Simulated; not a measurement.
## Geometry relaxation of GaN (part 3 of 3)

Continued. System: GaN (P6₃mc, 8 atoms in the cell). Method: DFT, LDA, plane waves, PAW, no spin polarisation; cutoff 420 eV, 12×12×2 k-mesh, Fermi–Dirac smearing of 0.02 eV. The structure was built on a prototype by a generator. The geometry comes from this level: PBE.

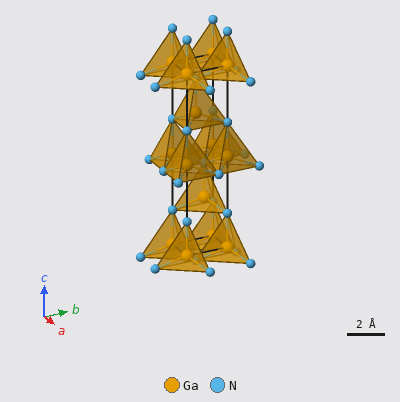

Figure 1. The geometry at step 5 of the log (polyhedral view of the cell of the calculation, seen slightly off an axis; polyhedra are completed across the faces of the cell).

**File v_z.tsv**
```
# z_ang	v_es[eV]	v_tot[eV]
# format = dft-planar-average/11
# xc	lda
# density_cutoff_ev	1680
# datasets	Ga=:simpson_from_first_knot:soft:shift=-2981024	N=:simpson_from_first_knot:soft:shift=-528844
# lattice	3.150919278	-0.000000000	0.000000000
# lattice	-1.575459639	2.728776140	-0.000000000
# lattice	0.000000000	-0.000000000	10.283061719
# sites	8
# site	31	-0.000000000	0.000000000	-0.002899475
# site	31	0.000000000	1.819184093	2.570235895
# site	31	0.000000000	-0.000000000	5.138631385
# site	31	1.575459639	0.909592047	7.711766755
# site	7	0.000000000	-0.000000000	1.928944215
# site	7	0.000000000	1.819184093	4.501398368
# site	7	0.000000000	-0.000000000	7.070475075
# site	7	1.575459639	0.909592047	9.642929227
0.000000	2.672625e0	-1.052194e1
0.142820	3.647791e0	-8.852692e0
0.285641	4.392249e0	-7.273120e0
0.428461	5.412436e0	-5.329330e0
0.571281	6.828372e0	-3.022998e0
0.714102	8.608664e0	-5.581777e-1
0.856922	1.041206e1	1.594395e0
0.999742	1.165266e1	2.816536e0
1.142562	1.207228e1	2.884480e0
1.285383	1.141074e1	1.609624e0
1.428203	9.481726e0	-1.093474e0
1.571023	6.679972e0	-4.718874e0
1.713844	3.455453e0	-8.729362e0
1.856664	5.841468e-1	-1.229595e1
1.999484	-1.102730e0	-1.454973e1
2.142305	-1.321450e0	-1.514099e1
2.285125	-3.537171e-1	-1.426392e1
2.427945	1.183880e0	-1.249712e1
2.570765	2.653388e0	-1.052680e1
2.713586	3.613826e0	-8.876325e0
2.856406	4.349604e0	-7.308966e0
2.999226	5.363016e0	-5.373286e0
3.142047	6.772425e0	-3.071493e0
3.284867	8.549329e0	-6.055538e-1
3.427687	1.035749e1	1.556135e0
3.570508	1.161007e1	2.791711e0
3.713328	1.204188e1	2.869531e0
3.856148	1.139563e1	1.605432e0
3.998968	9.479559e0	-1.090089e0
4.141789	6.681060e0	-4.718530e0
4.284609	3.450850e0	-8.741546e0
4.427429	5.749466e-1	-1.231923e1
4.570250	-1.112362e0	-1.457840e1
4.713070	-1.329550e0	-1.517034e1
4.855890	-3.572878e-1	-1.428806e1
4.998711	1.189424e0	-1.250954e1
5.141531	2.672625e0	-1.052194e1
5.284351	3.647791e0	-8.852692e0
5.427171	4.392249e0	-7.273120e0
5.569992	5.412436e0	-5.329330e0
5.712812	6.828372e0	-3.022998e0
5.855632	8.608664e0	-5.581777e-1
5.998453	1.041206e1	1.594395e0
6.141273	1.165266e1	2.816536e0
6.284093	1.207228e1	2.884480e0
6.426914	1.141074e1	1.609624e0
6.569734	9.481726e0	-1.093474e0
6.712554	6.679972e0	-4.718874e0
6.855374	3.455453e0	-8.729362e0
6.998195	5.841468e-1	-1.229595e1
7.141015	-1.102730e0	-1.454973e1
7.283835	-1.321450e0	-1.514099e1
7.426656	-3.537171e-1	-1.426392e1
7.569476	1.183880e0	-1.249712e1
7.712296	2.653388e0	-1.052680e1
7.855117	3.613826e0	-8.876325e0
7.997937	4.349604e0	-7.308966e0
8.140757	5.363016e0	-5.373286e0
8.283577	6.772425e0	-3.071493e0
8.426398	8.549329e0	-6.055538e-1
8.569218	1.035749e1	1.556135e0
8.712038	1.161007e1	2.791711e0
8.854859	1.204188e1	2.869531e0
8.997679	1.139563e1	1.605432e0
9.140499	9.479559e0	-1.090089e0
9.283320	6.681060e0	-4.718530e0
9.426140	3.450850e0	-8.741546e0
9.568960	5.749466e-1	-1.231923e1
9.711781	-1.112362e0	-1.457840e1
9.854601	-1.329550e0	-1.517034e1
9.997421	-3.572878e-1	-1.428806e1
10.140241	1.189424e0	-1.250954e1
```

**Trajectory as extended XYZ (Å, eV, eV/Å), 9 frames, from step=1 to step=9**
```
8
Lattice="3.2171 0.0000 0.0000 -1.6086 2.7861 0.0000 0.0000 0.0000 10.4954" Properties=species:S:1:pos:R:3:forces:R:3 step=1 energy=-16328.15359 pressure_GPa=-10.97
Ga    0.0000    0.0000   -0.0037    0.0000   0.0000   0.0037
Ga    0.0000    1.8574    2.6232    0.0000   0.0000  -0.0035
Ga    0.0000    0.0000    5.2440    0.0000   0.0000   0.0037
Ga    1.6086    0.9287    7.8709    0.0000   0.0000  -0.0035
N     0.0000    0.0000    1.9692    0.0000   0.0000  -0.0005
N     0.0000    1.8574    4.5947    0.0000   0.0000   0.0003
N     0.0000    0.0000    7.2169    0.0000   0.0000  -0.0005
N     1.6086    0.9287    9.8424    0.0000   0.0000   0.0003
8
Lattice="3.1761 0.0000 0.0000 -1.5880 2.7506 0.0000 0.0000 0.0000 10.3610" Properties=species:S:1:pos:R:3:forces:R:3 step=2 energy=-16328.34018 pressure_GPa=-4.34
Ga    0.0000    0.0000   -0.0035    0.0000   0.0000   0.0055
Ga    0.0000    1.8337    2.5895    0.0000   0.0000  -0.0003
Ga    0.0000    0.0000    5.1770    0.0000   0.0000   0.0055
Ga    1.5880    0.9169    7.7700    0.0000   0.0000  -0.0003
N     0.0000    0.0000    1.9440    0.0000   0.0000  -0.0032
N     0.0000    1.8337    4.5358    0.0000   0.0000  -0.0020
N     0.0000    0.0000    7.1245    0.0000   0.0000  -0.0032
N     1.5880    0.9169    9.7163    0.0000   0.0000  -0.0020
8
Lattice="3.1498 0.0000 0.0000 -1.5749 2.7278 0.0000 0.0000 0.0000 10.2801" Properties=species:S:1:pos:R:3:forces:R:3 step=3 energy=-16328.37618 pressure_GPa=0.48
Ga    0.0000    0.0000   -0.0030    0.0000   0.0000   0.0027
Ga    0.0000    1.8185    2.5694    0.0000   0.0000   0.0028
Ga    0.0000    0.0000    5.1371    0.0000   0.0000   0.0027
Ga    1.5749    0.9093    7.7095    0.0000   0.0000   0.0028
N     0.0000    0.0000    1.9285    0.0000   0.0000  -0.0025
N     0.0000    1.8185    4.5002    0.0000   0.0000  -0.0029
N     0.0000    0.0000    7.0685    0.0000   0.0000  -0.0025
N     1.5749    0.9093    9.6402    0.0000   0.0000  -0.0029
8
Lattice="3.1527 0.0000 0.0000 -1.5763 2.7303 0.0000 0.0000 0.0000 10.2849" Properties=species:S:1:pos:R:3:forces:R:3 step=4 energy=-16328.37500 pressure_GPa=0.01 accepted=F
Ga    0.0000    0.0000   -0.0005    0.0000   0.0000  -0.0647
Ga    0.0000    1.8202    2.5730    0.0000   0.0000  -0.0656
Ga    0.0000    0.0000    5.1419    0.0000   0.0000  -0.0647
Ga    1.5763    0.9101    7.7155    0.0000   0.0000  -0.0656
N     0.0000    0.0000    1.9269    0.0000   0.0000   0.0641
N     0.0000    1.8202    4.4998    0.0000   0.0000   0.0653
N     0.0000    0.0000    7.0694    0.0000   0.0000   0.0641
N     1.5763    0.9101    9.6423    0.0000   0.0000   0.0653
8
Lattice="3.1512 0.0000 0.0000 -1.5756 2.7290 0.0000 0.0000 0.0000 10.2843" Properties=species:S:1:pos:R:3:forces:R:3 step=5 energy=-16328.37596 pressure_GPa=0.21
Ga    0.0000    0.0000   -0.0029    0.0000   0.0000  -0.0007
Ga    0.0000    1.8193    2.5706    0.0000   0.0000  -0.0004
Ga    0.0000    0.0000    5.1393    0.0000   0.0000  -0.0007
Ga    1.5756    0.9097    7.7128    0.0000   0.0000  -0.0004
N     0.0000    0.0000    1.9291    0.0000   0.0000   0.0007
N     0.0000    1.8193    4.5019    0.0000   0.0000   0.0004
N     0.0000    0.0000    7.0713    0.0000   0.0000   0.0007
N     1.5756    0.9097    9.6441    0.0000   0.0000   0.0004
8
Lattice="3.1523 0.0000 0.0000 -1.5762 2.7300 0.0000 0.0000 0.0000 10.2873" Properties=species:S:1:pos:R:3:forces:R:3 step=6 energy=-16328.37565 pressure_GPa=0.00
Ga    0.0000    0.0000   -0.0029    0.0000   0.0000  -0.0002
Ga    0.0000    1.8200    2.5713    0.0000   0.0000  -0.0002
Ga    0.0000    0.0000    5.1407    0.0000   0.0000  -0.0002
Ga    1.5762    0.9100    7.7149    0.0000   0.0000  -0.0002
N     0.0000    0.0000    1.9297    0.0000   0.0000   0.0002
N     0.0000    1.8200    4.5032    0.0000   0.0000   0.0002
N     0.0000    0.0000    7.0734    0.0000   0.0000   0.0002
N     1.5762    0.9100    9.6469    0.0000   0.0000   0.0002
8
Lattice="3.1523 0.0000 0.0000 -1.5762 2.7300 0.0000 0.0000 0.0000 10.2873" Properties=species:S:1:pos:R:3:forces:R:3 step=7 energy=-16328.35852 pressure_GPa=-0.27
Ga    0.0000    0.0000   -0.0029    0.0000   0.0000  -0.0002
Ga    0.0000    1.8200    2.5713    0.0000   0.0000  -0.0003
Ga    0.0000    0.0000    5.1407    0.0000   0.0000  -0.0002
Ga    1.5762    0.9100    7.7149    0.0000   0.0000  -0.0003
N     0.0000    0.0000    1.9297    0.0000   0.0000   0.0002
N     0.0000    1.8200    4.5032    0.0000   0.0000   0.0003
N     0.0000    0.0000    7.0734    0.0000   0.0000   0.0002
N     1.5762    0.9100    9.6469    0.0000   0.0000   0.0003
8
Lattice="3.1509 0.0000 0.0000 -1.5755 2.7288 0.0000 0.0000 0.0000 10.2831" Properties=species:S:1:pos:R:3:forces:R:3 step=8 energy=-16328.35909 pressure_GPa=-0.00
Ga    0.0000    0.0000   -0.0029    0.0000   0.0000   0.0000
Ga    0.0000    1.8192    2.5702    0.0000   0.0000   0.0000
Ga    0.0000    0.0000    5.1386    0.0000   0.0000   0.0000
Ga    1.5755    0.9096    7.7118    0.0000   0.0000   0.0000
N     0.0000    0.0000    1.9289    0.0000   0.0000   0.0000
N     0.0000    1.8192    4.5014    0.0000   0.0000   0.0000
N     0.0000    0.0000    7.0705    0.0000   0.0000   0.0000
N     1.5755    0.9096    9.6429    0.0000   0.0000   0.0000
8
Lattice="3.1509 0.0000 0.0000 -1.5755 2.7288 0.0000 0.0000 0.0000 10.2831" Properties=species:S:1:pos:R:3:forces:R:3 step=9 energy=-16328.35862 pressure_GPa=-0.01
Ga    0.0000    0.0000   -0.0029    0.0000   0.0000   0.0000
Ga    0.0000    1.8192    2.5702    0.0000   0.0000   0.0001
Ga    0.0000    0.0000    5.1386    0.0000   0.0000   0.0000
Ga    1.5755    0.9096    7.7118    0.0000   0.0000   0.0001
N     0.0000    0.0000    1.9289    0.0000   0.0000   0.0000
N     0.0000    1.8192    4.5014    0.0000   0.0000  -0.0001
N     0.0000    0.0000    7.0705    0.0000   0.0000   0.0000
N     1.5755    0.9096    9.6429    0.0000   0.0000  -0.0001
```

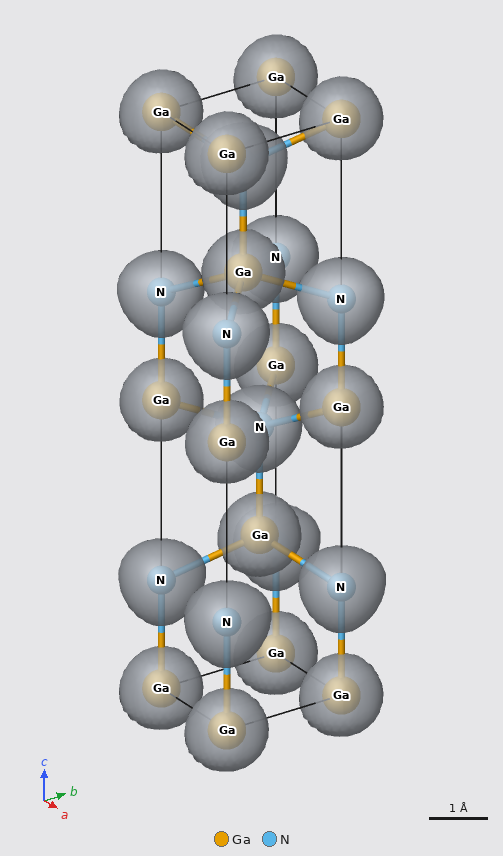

Figure 2. Isosurface of the valence charge density (pseudo) at 1 e/Å³ (grey), seen slightly off an axis. Sticks mark near contacts. The outline is the cell set on symmetry axes. At this value the density breaks into separate islands; it holds about 70 % of the electrons treated as valence (semicore included). It is pinched off along the Ga–N (1.93 Å) contacts. On the grid the lowest density along these lines, outside the cores, is 0.76 e/Å³ (Ga–N, 1.93 Å). The plotted fields are those of the smooth pseudo-waves, so they aren't physical inside the PAW spheres.

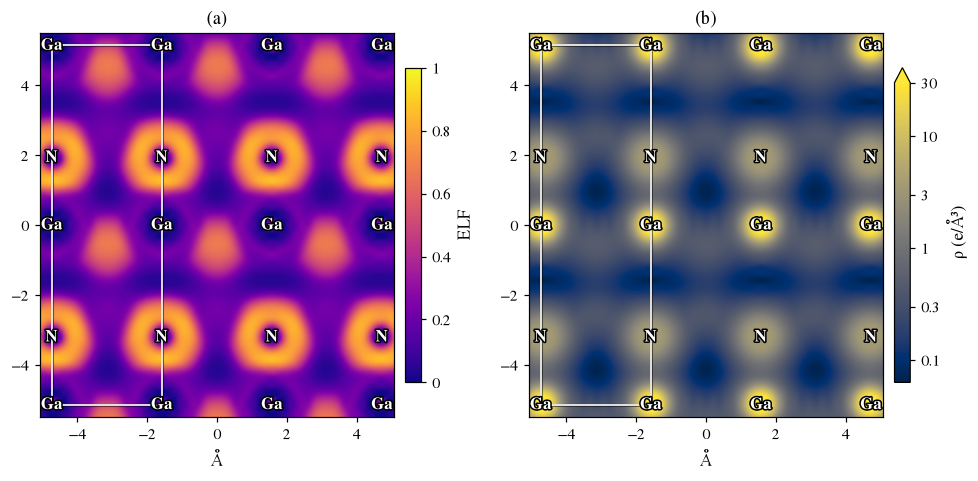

Figure 3. (a) ELF; (b) valence electron density on the (010) plane of the conventional cell. The section cuts through Ga and N sites. Ga–N (1.93 Å): the density is about 0.79 e/Å³ at the midpoint; the ELF is about 0.50 at the midpoint. Away from the nuclei the density in this plane falls to 0.06 e/Å³ at its lowest.

The run was set up as follows.

**The input**
```yaml
crystal:
  lattice:
    - [3.2171330139, 0.0, 0.0]
    - [-1.6085665069, 2.7861189174, 0.0]
    - [0.0, 0.0, 10.4954066517]
  atoms:
    - { symbol: Ga, position: [0.0, 0.0, -0.0003500083] }
    - { symbol: Ga, position: [0.3333333333, 0.6666666667, 0.2499403964] }
    - { symbol: Ga, position: [0.0, 0.0, 0.4996499917] }
    - { symbol: Ga, position: [0.6666666667, 0.3333333333, 0.7499403964] }
    - { symbol: "N", position: [0.0, 0.0, 0.1876293227] }
    - { symbol: "N", position: [0.3333333333, 0.6666666667, 0.4377802891] }
    - { symbol: "N", position: [0.0, 0.0, 0.6876293227] }
    - { symbol: "N", position: [0.6666666667, 0.3333333333, 0.9377802891] }
kpoints:
  mp_grid: { grid: [12, 12, 2] }
hamiltonian:
  xc: lda
scf:
  occupations: { method: fermi_dirac, width: 0.02 }
relax:
  f_tol: 0.005
  cell: {}
output:
  write_density: true
  write_potential: true
  elf: true
  volumetric_format: npy
```

Launched with:
```bash
dft run input.yaml --threads 8 --pin off --max-ram 12902MiB --backend cpu --events-out ev --progress --plain --runs-dir out
```

**Results in brief**

- outcome: converged
- space group (tolerance 0.01 Å): P6₃mc (186)
- electrons treated: 72
- free energy: −16328.3586 eV
- Fermi energy: 10.859 eV
- gap on the k-point mesh: 2.04 eV
- pressure: −0.01 GPa
- final volume: 88.42 Å³
- largest force (length of the vector) at the end: under 0.001 eV/Å
- final cell: a = 3.151 Å, b = 3.151 Å, c = 10.283 Å, α = 90.00°, β = 90.00°, γ = 120.00°
- hardware: 8 threads of Intel Xeon (Sapphire Rapids), 64 GiB of memory available, shared host
- wall time: 11 s (CPU time 76 s)
- peak memory: 0.7 GiB
